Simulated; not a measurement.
**YbAs: density-of-states calculation (part 1 of 2)**

The run: density-of-states calculation of YbAs (Fm-3m, 2 atoms in the cell). Method and program: DFT PBE+U, spin-orbit coupling, plane waves, PAW, Ueff = 6 eV on Yb f.

Figures and captions count atoms from 1; the log counts them from 0 in places.

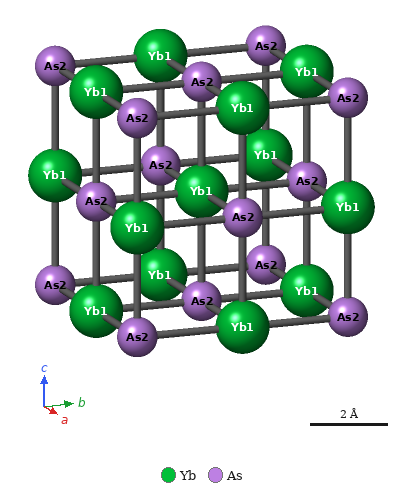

The structure (ball-and-stick view of the cell 4 times as large as that of the calculation, set on its symmetry axes, seen slightly off an axis; atoms are numbered from 1 in the order of the input). An atom can appear more than once, as a periodic image.

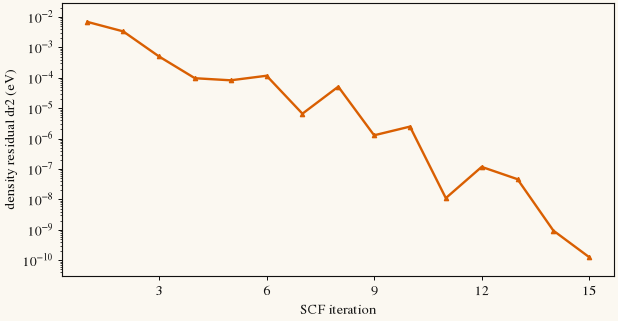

Convergence of the self-consistent field: density residual dr2 against the SCF iteration. The residual falls unevenly and jumps up by a factor of two or more 2 times on the way down.

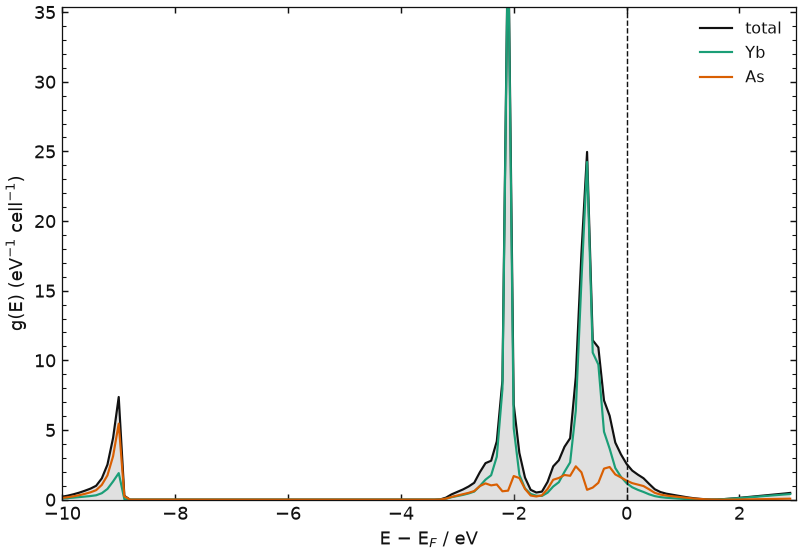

Density of states (projected on Löwdin-orthogonalised atomic shells), with energies from the Fermi level. There are states at the Fermi level: a metal at this level of theory.

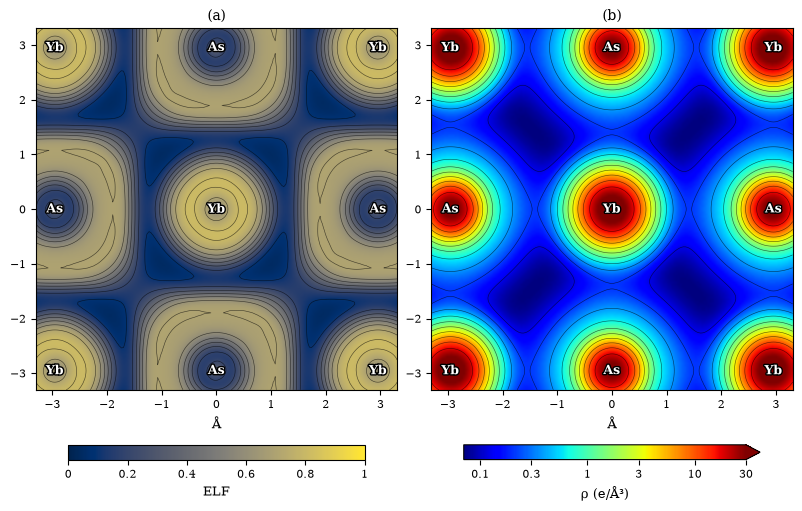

(a) electron localisation function; (b) valence charge density (pseudo) on the (100) plane of the conventional cell. The section cuts through Yb and As sites. Yb–As (2.95 Å): ρ is about 0.21 e/Å³ halfway; the ELF is about 0.30 at the midpoint (a polar contact without a shared pair, in a metal). Away from the nuclei the density in this plane falls to 0.07 e/Å³ at its lowest. The strong features right at Yb lie inside the PAW spheres (semicore, d or f shells) and say nothing about bonding. The fields are those of the smooth PAW valence density.

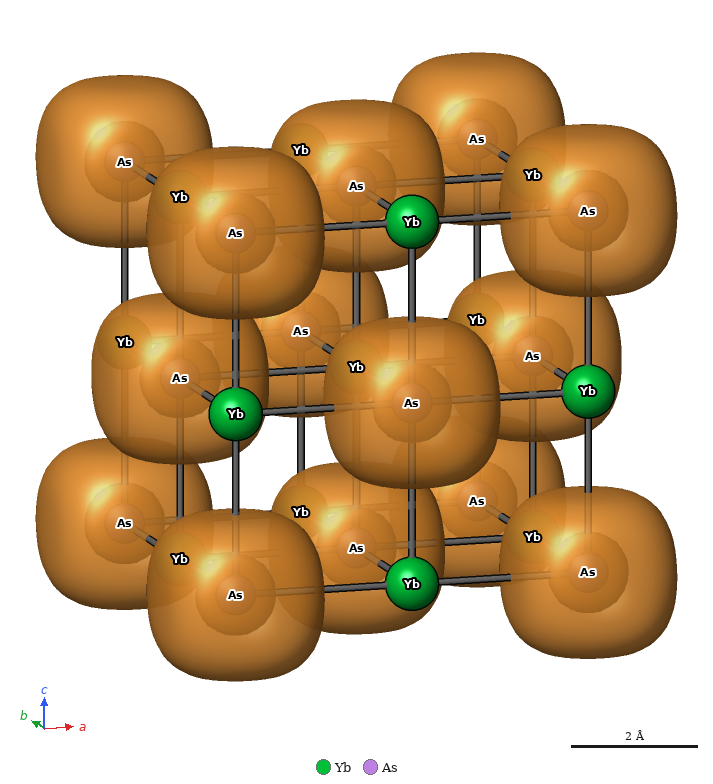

Isosurface of the electron localisation function at 0.55 (orange), seen slightly off an axis. Core shells and regions of very low density are left out. Sticks mark near contacts. The outline is the cell set on symmetry axes. Values along some short contacts: Yb–As (2.95 Å): the ELF is about 0.30 at the midpoint; a polar contact without a shared pair, in a metal.

These pictures come from the run below.

Input:
```yaml
crystal:
  lattice:
    - [0.0, 2.9546105067, 2.9546105067]
    - [2.9546105067, 0.0, 2.9546105067]
    - [2.9546105067, 2.9546105067, 0.0]
  atoms:
    - { symbol: Yb, position: [0.5, 0.5, 0.5], spin: 1.0, spin_axis: [0.0, 0.0, 1.0] }
    - { symbol: As, position: [0.0, 0.0, 0.0] }
basis:
  ecutwfc: 420
  ecutrho_ratio: 4
kpoints:
  mp_grid: { grid: [8, 8, 8] }
hamiltonian:
  xc: pbe
  hubbard: { sites: [{ species: Yb, l: f, u_eff: 6.0 }] }
scf:
  occupations: { method: gaussian, width: 0.05 }
  lower_state_search: "off"
output:
  forces: true
  stress: true
  eigenvalues: true
  populations: true
  hubbard: { sites: [{ species: Yb, l: f }] }
  dos: { projected: true, de: 0.02 }
  write_density: true
  write_potential: true
  elf: true
  volumetric_format: npy
magnetization:
  noncollinear: true
  spin_orbit: true
checkpoint:
  read: start.run
  write: ck
  compress: false
  write_wavefunctions: false
  write_every: 100000
```

Run as:
```bash
dft run input.yaml --threads 4 --pin off --max-ram 7168MiB --backend cpu --events-out ev --progress --plain --runs-dir out
```

The program's output:
```
Warning: output.stress: scf.convergence.dr2_threshold = 1e-7 eV (the SCF's general default) is looser than the 2e-10 eV advised for a printed stress (1e-10 eV for each atom of the cell: 2). What an SCF threshold leaves in a stress goes as its square root, and in the free energy as the threshold itself, and one threshold admits the most on a small cell: of the crystals measured, under no hybrid functional and no lock of the moments, on runs that ended without the residual-converged pass, on stresses that held no estimate of that error, the worst erred by over 100 MPa in a component at 1e-7 eV an atom and by under 5 at 1e-10. Set scf.convergence.dr2_threshold to 2e-10 eV or tighter. The threshold is an SCF's pass mark: one that does not reach it within its budget of iterations ends unconverged, or closes short of it on a stop that the run arms, and scf.convergence.dr2_threshold's page says what that costs each kind of run
Yb: projections on atomic orbitals take those of the free atom [Kr 4d10] 4f14 5s2 5p6 5d0 6s2, of charge +0.00 (hamiltonian.pseudopotentials.projection_atoms); the dataset's partial waves leave at most 1.3e-4 of an orbital's norm unspanned inside its sphere
As: projections on atomic orbitals take those of the free atom [Ar] 3d10 4s2 4p3, of charge +0.00 (hamiltonian.pseudopotentials.projection_atoms); the dataset's partial waves leave at most 1.3e-9 of an orbital's norm unspanned inside its sphere
Engine: dft, aarch64-unknown-linux-gnu
Pseudopotentials: kind: paw_fr
Pseudopotential: Yb, paw_fr, valence charge 24, recommended cutoff 420 eV (normal), Yb.paw#standard-fr
Pseudopotential: As, paw_fr, valence charge 15, recommended cutoff 420 eV (normal), As.paw#standard-fr
Functional definition: PBE
  parameter kappa = 0.804
  parameter beta = 0.06672455060314922
  exchange = pbe_x(kappa = kappa, mu = beta*pi^2/3)
  correlation = pbe_c(beta = beta)
Crystal: 2 atoms, lattice volume = 51.586 Å³
Basis set: ecut = 420 eV, 965 PW (Γ), exchange–correlation on 60×60×60 points (8 copies of the dense FFT grid, shifted against one another)
Bands: 48, of which v1, the nominal top of the filled ones, is band 39 counted from 1 (38 counted from 0)
Symmetry: 8 space group operations + 8 with time reversal
Magnetic group: BNS 139.537 (UNI 1197), of the structure as read, at distance tolerance 3.7e-5 Å
k-points: 59 of 512 (time reversal used)
Projection manifold: j_resolved (fully-relativistic pseudo-atomic orbitals)
Non-local potential: Yb, projectors of the file, l = 0: 3, l = 1: 4, l = 2: 4, l = 3: 6
Non-local potential: As, projectors of the file, l = 0: 2, l = 1: 4, l = 2: 6, l = 3: 2
PAW form: soft (Blöchl's): semilocal exchange-correlation on the pseudo side does not see the compensation charge
PAW one-centre angular grid: Yb, 590 points (default); XC on 64 Gauss nodes
PAW one-centre angular grid: As, 590 points (default); XC on 64 Gauss nodes
Initial density: read from a saved state, or passed on in memory by an earlier SCF of this step, an earlier step, the calling program or the single point that the run made first
Stability of the state it starts from, as read at its close in the noncollinear treatment: not read negative (Ritz values of 1 − χ₀K, real part plus size of imaginary part, from 0.11 to 0.12, by its mixing steps under the symmetry group of the SCF that read it)
Starting moments: Σ|m| = 1 μB on 1 of 2 sites; this step starts from the density that it was given
Initial wavefunctions: pseudopotential atomic-orbital guess
Functional: x = pbe(κ = 0.804, μ = 0.2195149727645171), c = pbe(β = 0.06672455060314922)
iter 1 solved again at ethr=1.47e-5 eV; its pass at ethr=3.10e-3 eV (dr2=5.74e-3 eV) is discarded
```

The PBE+U single point with spin-orbit coupling behind this (2 atoms in its input) needed 36 s of wall time on 4 threads of Arm Neoverse V2, with a peak memory of 0.95 GiB. The host was shared with other jobs. The program was a development build.
